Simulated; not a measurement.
Molecular dynamics, with input and output: Cu2Se (part 2 of 2)

Cu2Se (Fm-3m, 24 atoms in the cell); DFT, PBEsol, plane waves, PAW; cutoff 420 eV, 2×2×2 k-mesh, Fermi–Dirac smearing of 0.026 eV. The structure was built on a prototype by a generator. The run did not end well. The geometry comes from this level: r2SCAN. It belongs to a series of runs on one base structure; here: NVT, Nosé–Hoover thermostat at 300 K.

Geometry of the input (Å; fractional positions):
```
0.0000  5.7750  5.7750
5.7750  0.0000  5.7750
5.7750  5.7750  0.0000
Se 0.0000  0.0000  0.0000
Cu 0.1250  0.1250  0.1250
Cu 0.3750  0.3750  0.3750
Se -0.0000  0.0000  0.5000
Cu 0.1250  0.1250  0.6250
Cu 0.3750  0.3750  0.8750
Se -0.0000  0.5000  0.0000
Cu 0.1250  0.6250  0.1250
Cu 0.3750  0.8750  0.3750
Se -0.0000  0.5000  0.5000
Cu 0.1250  0.6250  0.6250
Cu 0.3750  0.8750  0.8750
Se 0.5000  -0.0000  0.0000
Cu 0.6250  0.1250  0.1250
Cu 0.8750  0.3750  0.3750
Se 0.5000  -0.0000  0.5000
Cu 0.6250  0.1250  0.6250
Cu 0.8750  0.3750  0.8750
Se 0.5000  0.5000  0.0000
Cu 0.6250  0.6250  0.1250
Cu 0.8750  0.8750  0.3750
Se 0.5000  0.5000  0.5000
Cu 0.6250  0.6250  0.6250
Cu 0.8750  0.8750  0.8750
```

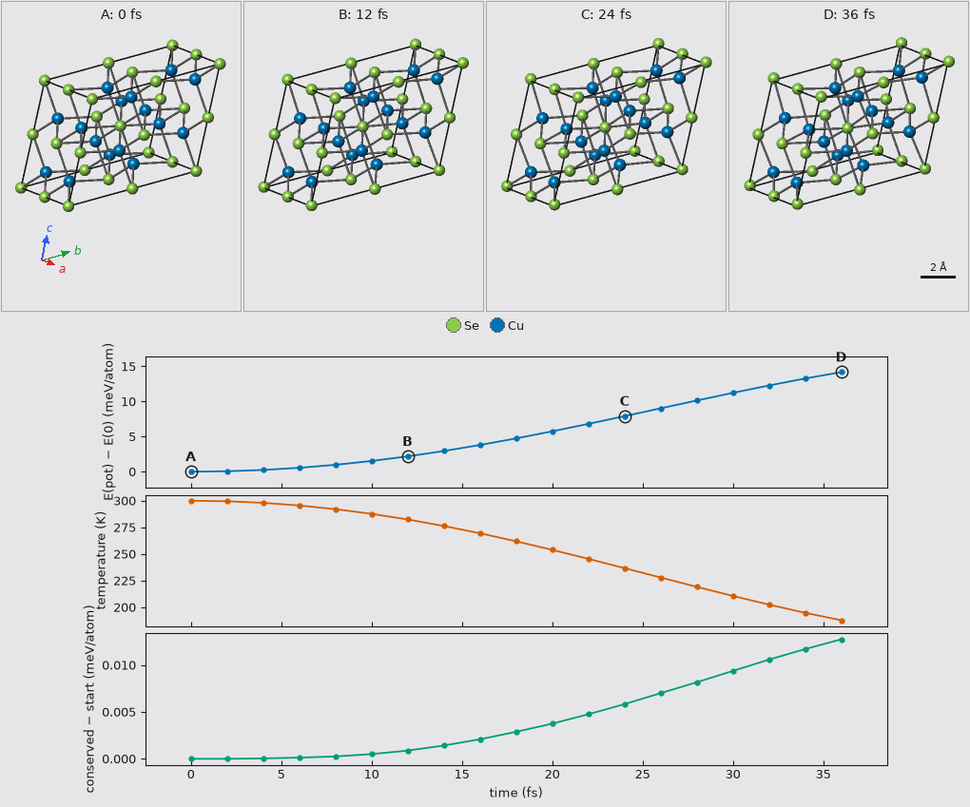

**Figure 1.** Frames of the molecular dynamics (ball-and-stick, reduced simulation cell, seen slightly off an axis) above the curves, on which the letters mark them. The trajectory kept here has 19 frames over 36 fs. The temperature starts at 300 K, ranges from 188 to 300 K and averages 224 K over the second half. The potential energy ends 14.2 meV/atom above its first value. The conserved quantity stays within 0.013 meV/atom. With the common drift removed, the root-mean-square displacement is 0.11 Å.

```
Step cancelled. What follows is not a result of the run: it is the report of the last solve that finished, which converged after 3 SCF iterations.
Free energy (F): -148811.585557 eV
Harris-Foulkes:  -148811.585557 eV  (|F-HF|=1.41e-8)
Internal energy: -148811.576373 eV  (E = F + TS)
E sigma→0 (E₀):  -148811.580965 eV
Entropy (-TS):   -0.009184 eV (-0.383 meV/atom)
Fermi energy:    13.152489 eV
--- Per-component energies (eV) ---
  E_band       = -9449.089725
  E_kinetic    = 5767.392010
  E_local      = -93015.642169  (includes V_loc(G=0)·N_el)
  E_nonlocal   = 1715.359197
  E_hartree    = 42218.959160
  E_xc         = -2230.403160
  E_vxc        = -2604.562721  (∫ρ·V_xc dr)
  E_paw        = -41128.641028  (= ΣΔE_a)
  E_vpaw       = -5749.575763  (= ΣTr[D̂ρ^β])
  E_aug_tail   = -0.000551  (compensation charges beyond the density's cutoff)
  E_ewald      = -62149.966670
  E_core_change = 11.366839  (= ΣΔE_core)
  E_smearing   = -0.009184  (= −TS)
  E_closure    = 0.000000  (closes the sum)
  Σ components = -148811.585557   (vs F -148811.585557, Δ=0.00e0)
--- Forces (eV/Å), atoms counted from 1 ---
  atom   1  Se    -0.86182884     0.39927481     0.20680076
  atom   2  Cu     0.19464965     0.08997199    -0.03080103
  atom   3  Cu     0.00773690     0.01805397    -0.23323786
  atom   4  Se     0.40907762     0.21130554     0.38827234
  atom   5  Cu    -0.00947001    -0.01807064     0.00716984
  atom   6  Cu     0.11546824    -0.24140537     0.27802381
  atom   7  Se     0.21445394     0.64040384     0.09247542
  atom   8  Cu    -0.06831557     0.01742673    -0.04825284
  atom   9  Cu    -0.16992648     0.04078427    -0.00895671
  atom  10  Se    -1.26839597     0.31543251     0.02231364
  atom  11  Cu    -0.26155957     0.22343911     0.32136256
  atom  12  Cu    -0.04212238     0.00010679     0.00696301
  atom  13  Se    -0.37459354    -0.07903551    -0.10003410
  atom  14  Cu     0.25111611    -0.10592109    -0.27117505
  atom  15  Cu    -0.10026596     0.21202003     0.09172043
  atom  16  Se     0.63476280    -0.23144400    -0.13254052
  atom  17  Cu     0.19893376    -0.18979113    -0.18856768
  atom  18  Cu    -0.15556416     0.01531864     0.24574359
  atom  19  Se     0.66552254    -0.58154073    -0.39573675
  atom  20  Cu     0.13531829    -0.13498918    -0.14080613
  atom  21  Cu     0.04195521    -0.23000889     0.14235793
  atom  22  Se     0.17712934    -0.15213703    -0.15774631
  atom  23  Cu     0.18685546    -0.23517650    -0.30022340
  atom  24  Cu     0.07905523     0.01599146     0.20487749
  max |Σ_I F_I| component: 9.63e-6 eV/Å
End of that report.
Error: SIGTERM received: cancelled by the caller after 2 completed SCF iterations
```

**Trajectory as extended XYZ (Å, eV, eV/Å), 4 of the 19 frames kept, from step=0 to step=18**
```
24
Lattice="0.0000 5.7750 5.7750 5.7750 0.0000 5.7750 5.7750 5.7750 0.0000" Properties=species:S:1:pos:R:3:forces:R:3 step=0 time_fs=0.0 energy=-148811.92612 temperature=300.0
Se    0.0000    0.0000    0.0000    0.0000   0.0000   0.0000
Cu    1.4437    1.4437    1.4437    0.0000   0.0000   0.0000
Cu    4.3312    4.3312    4.3312    0.0000   0.0000   0.0000
Se    2.8875    2.8875    0.0000    0.0000   0.0000   0.0000
Cu    4.3312    4.3312    1.4437    0.0000   0.0000   0.0000
Cu    7.2187    7.2187    4.3312    0.0000   0.0000   0.0000
Se    2.8875    0.0000    2.8875    0.0000   0.0000   0.0000
Cu    4.3312    1.4437    4.3312    0.0000   0.0000   0.0000
Cu    7.2187    4.3312    7.2187    0.0000   0.0000   0.0000
Se    5.7750    2.8875    2.8875    0.0000   0.0000   0.0000
Cu    7.2187    4.3312    4.3312    0.0000   0.0000   0.0000
Cu   10.1062    7.2187    7.2187    0.0000   0.0000   0.0000
Se    0.0000    2.8875    2.8875    0.0000   0.0000   0.0000
Cu    1.4437    4.3312    4.3312    0.0000   0.0000   0.0000
Cu    4.3312    7.2187    7.2187    0.0000   0.0000   0.0000
Se    2.8875    5.7750    2.8875    0.0000   0.0000   0.0000
Cu    4.3312    7.2187    4.3312    0.0000   0.0000   0.0000
Cu    7.2187   10.1062    7.2187    0.0000   0.0000   0.0000
Se    2.8875    2.8875    5.7750    0.0000   0.0000   0.0000
Cu    4.3312    4.3312    7.2187    0.0000   0.0000   0.0000
Cu    7.2187    7.2187   10.1062    0.0000   0.0000   0.0000
Se    5.7750    5.7750    5.7750    0.0000   0.0000   0.0000
Cu    7.2187    7.2187    7.2187    0.0000   0.0000   0.0000
Cu   10.1062   10.1062   10.1062    0.0000   0.0000   0.0000
24
Lattice="0.0000 5.7750 5.7750 5.7750 0.0000 5.7750 5.7750 5.7750 0.0000" Properties=species:S:1:pos:R:3:forces:R:3 step=6 time_fs=12.0 energy=-148811.87372 temperature=282.4
Se    0.0623   -0.0035   -0.0019   -0.2788   0.1100   0.0785
Cu    1.4437    1.4563    1.4509    0.0503   0.0444   0.0078
Cu    4.3342    4.3251    4.3512    0.0060   0.0050  -0.0979
Se    2.8588    2.8884   -0.0358    0.1784   0.0745   0.1437
Cu    4.3375    4.3317    1.4319   -0.0143  -0.0132   0.0155
Cu    7.2155    7.2167    4.3344    0.0450  -0.0831   0.0847
Se    2.8714   -0.0390    2.8846    0.0979   0.2288   0.0964
Cu    4.3279    1.4301    4.3399   -0.0433   0.0091  -0.0203
Cu    7.2538    4.3094    7.2182   -0.0512   0.0329  -0.0161
Se    5.8220    2.8765    2.8839   -0.5061   0.1099   0.0154
Cu    7.2215    4.3289    4.3029   -0.0817   0.1062   0.1171
Cu   10.0946    7.2518    7.2432   -0.0073  -0.0142  -0.0229
Se    0.0378    2.8731    2.9045   -0.1260  -0.0749  -0.0440
Cu    1.4168    4.3411    4.3482    0.0547  -0.0027  -0.0516
Cu    4.3245    7.2279    7.2227   -0.0362   0.0875   0.0341
Se    2.8602    5.7806    2.8605    0.2818  -0.1110  -0.0858
Cu    4.3014    7.2324    4.3606    0.0634  -0.0566  -0.0617
Cu    7.2254   10.0866    7.1848   -0.0672   0.0216   0.0564
Se    2.8764    2.9017    5.7788    0.2876  -0.2279  -0.1599
Cu    4.3280    4.3129    7.2717    0.0510  -0.0481  -0.0313
Cu    7.2287    7.2298   10.0731   -0.0002  -0.0607   0.0481
Se    5.7311    5.7744    5.7963    0.0224  -0.0738  -0.0805
Cu    7.1921    7.2373    7.2184    0.0567  -0.0769  -0.0897
Cu   10.1289   10.1407   10.0835    0.0174   0.0132   0.0639
24
Lattice="0.0000 5.7750 5.7750 5.7750 0.0000 5.7750 5.7750 5.7750 0.0000" Properties=species:S:1:pos:R:3:forces:R:3 step=12 time_fs=24.0 energy=-148811.73628 temperature=236.8
Se    0.1197   -0.0050   -0.0024   -0.5973   0.2504   0.1493
Cu    1.4448    1.4698    1.4581    0.1172   0.0760  -0.0019
Cu    4.3373    4.3190    4.3691    0.0074   0.0111  -0.1718
Se    2.8331    2.8907   -0.0691    0.3233   0.1506   0.2896
Cu    4.3436    4.3319    1.4204   -0.0167  -0.0160   0.0173
Cu    7.2133    7.2129    4.3394    0.0849  -0.1652   0.1820
Se    2.8570   -0.0740    2.8834    0.1704   0.4601   0.1243
Cu    4.3237    1.4167    4.3481   -0.0641   0.0164  -0.0342
Cu    7.2878    4.2883    7.2173   -0.1089   0.0455  -0.0184
Se    5.8602    2.8675    2.8806   -0.9628   0.2261   0.0240
Cu    7.2224    4.3289    4.2770   -0.1711   0.1820   0.2278
Cu   10.0828    7.2845    7.2673   -0.0264  -0.0063  -0.0145
Se    0.0734    2.8576    2.9207   -0.2540  -0.1007  -0.0845
Cu    1.3911    4.3508    4.3639    0.1477  -0.0433  -0.1535
Cu    4.3171    7.2390    7.2275   -0.0727   0.1612   0.0685
Se    2.8378    5.7844    2.8321    0.5040  -0.1995  -0.1337
Cu    4.2730    7.2447    4.3886    0.1305  -0.1209  -0.1273
Cu    7.2306   10.0675    7.1522   -0.1253   0.0323   0.1500
Se    2.8702    2.9119    5.7798    0.5287  -0.4444  -0.3073
Cu    4.3259    4.2936    7.3239    0.0992  -0.0971  -0.0805
Cu    7.2387    7.2395   10.0410    0.0163  -0.1446   0.1029
Se    5.6877    5.7726    5.8163    0.0973  -0.1284  -0.1379
Cu    7.1667    7.2542    7.2161    0.1266  -0.1641  -0.2035
Cu   10.1520   10.1756   10.0622    0.0456   0.0186   0.1332
24
Lattice="0.0000 5.7750 5.7750 5.7750 0.0000 5.7750 5.7750 5.7750 0.0000" Properties=species:S:1:pos:R:3:forces:R:3 step=18 time_fs=36.0 energy=-148811.58556 temperature=187.8
Se    0.1668   -0.0022   -0.0003   -0.8618   0.3993   0.2068
Cu    1.4485    1.4850    1.4654    0.1946   0.0900  -0.0308
Cu    4.3406    4.3132    4.3833    0.0077   0.0181  -0.2332
Se    2.8130    2.8956   -0.0974    0.4091   0.2113   0.3883
Cu    4.3492    4.3318    1.4093   -0.0095  -0.0181   0.0072
Cu    7.2129    7.2054    4.3485    0.1155  -0.2414   0.2780
Se    2.8455   -0.1011    2.8842    0.2145   0.6404   0.0925
Cu    4.3181    1.4036    4.3556   -0.0683   0.0174  -0.0483
Cu    7.3194    4.2680    7.2160   -0.1699   0.0408  -0.0090
Se    5.8817    2.8624    2.8777   -1.2684   0.3154   0.0223
Cu    7.2196    4.3327    4.2561   -0.2616   0.2234   0.3214
Cu   10.0705    7.3173    7.2911   -0.0421   0.0001   0.0070
Se    0.1047    2.8402    2.9355   -0.3746  -0.0790  -0.1000
Cu    1.3686    4.3595    4.3763    0.2511  -0.1059  -0.2712
Cu    4.3080    7.2535    7.2338   -0.1003   0.2120   0.0917
Se    2.8240    5.7847    2.8013    0.6348  -0.2314  -0.1325
Cu    4.2473    7.2545    4.4139    0.1989  -0.1898  -0.1886
Cu    7.2331   10.0490    7.1227   -0.1556   0.0153   0.2457
Se    2.8733    2.9145    5.7755    0.6655  -0.5815  -0.3957
Cu    4.3259    4.2720    7.3745    0.1353  -0.1350  -0.1408
Cu    7.2491    7.2461   10.0111    0.0420  -0.2300   0.1424
Se    5.6458    5.7685    5.8340    0.1771  -0.1521  -0.1577
Cu    7.1441    7.2676    7.2093    0.1869  -0.2352  -0.3002
Cu   10.1761   10.2109   10.0438    0.0791   0.0160   0.2049
```

**Outcome**

```tsv
quantity	value
outcome	stopped at the time limit
mean temperature over the second half	224 K
trajectory	18 steps, 36 fs
ensemble	nvt_nose_hoover
temperature in the input	300 K
time step	2.0 fs
space group of the start (tolerance 0.01 Å)	Fm-3m (225)
wall time	7.6 min (CPU time 21 min)
peak memory	2.7 GiB
```

The run was cut off by its time limit, so the output is incomplete.

Hardware used: 4 threads of Intel Xeon at 2.5 GHz (Skylake/Cascade Lake). The host was shared, and the program was a development build.
